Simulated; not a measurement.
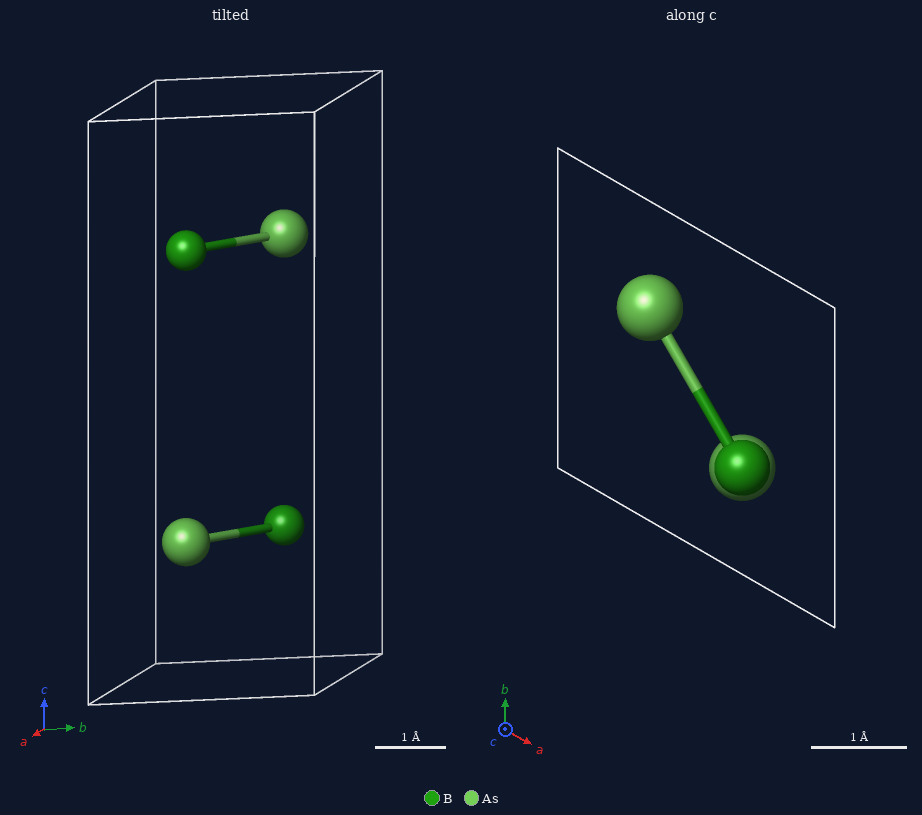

The structure above is drawn in ball-and-stick style and viewed slightly off an axis and along the c axis. The conventional unit cell is outlined; an atom on or near a face, edge or corner is repeated at each equivalent position.

BAs, space group P6_3/mmc (No. 194), a = 3.366 Å, b = 3.366 Å, c = 8.598 Å, α = 90.00°, β = 90.00°, γ = 120.00°. Provenance: a structure type filled with these elements by a generator (whether the compound takes this form wasn't checked). The cell was then strained or its atoms displaced on purpose. It went into a calculation with the program.

This one geometry was computed with an electronic-structure code (DFT, plane waves, PAW) at three levels of theory: HSE06, r2SCAN and PBE. It was relaxed with r2SCAN and then strained.

Which level gives the highest pressure at this volume, and what does that say about its equilibrium volume?

Answer. Highest: PBE (1.6 GPa), which points to the largest equilibrium volume. Lowest, with the smallest volume: HSE06 (-0.1 GPa) and r2SCAN (0.0 GPa). Levels within 0.5 GPa of each other can't be told apart.

How does the band gap change with the level of theory?

Answer. PBE: a gap of 0.67 eV, indirect; r2SCAN: a gap of 0.89 eV, indirect; HSE06: a gap of 1.07 eV, indirect.

Collect the results in a table.

Answer.
| level | cutoff (eV) | k-mesh of the run's cell | gap (eV) | pressure (GPa) |
| --- | --- | --- | --- | --- |
| HSE06 | 420 | 6×6×2 | 1.07 | -0.1 |
| r2SCAN | 500 | 12×12×4 | 0.89 | 0.0 |
| PBE | 420 | 12×12×4 | 0.67 | 1.6 |

Gaps are taken on the k-mesh, the band path or extra points of each run.

Wall times with 4 atoms in the input: PBE single point, 2.3 s; r2SCAN single point, 4.6 s; HSE06 single point, 41 s. They ran on 4 threads of Arm Neoverse V1. Launch command: `dft run input.yaml --threads 4 --pin off --max-ram 3686MiB --backend cpu --events-out ev --progress --plain --runs-dir out`. The times give a sense of scale, and aren't a controlled comparison. The hosts were shared, so the times are rough. The program was a development build.
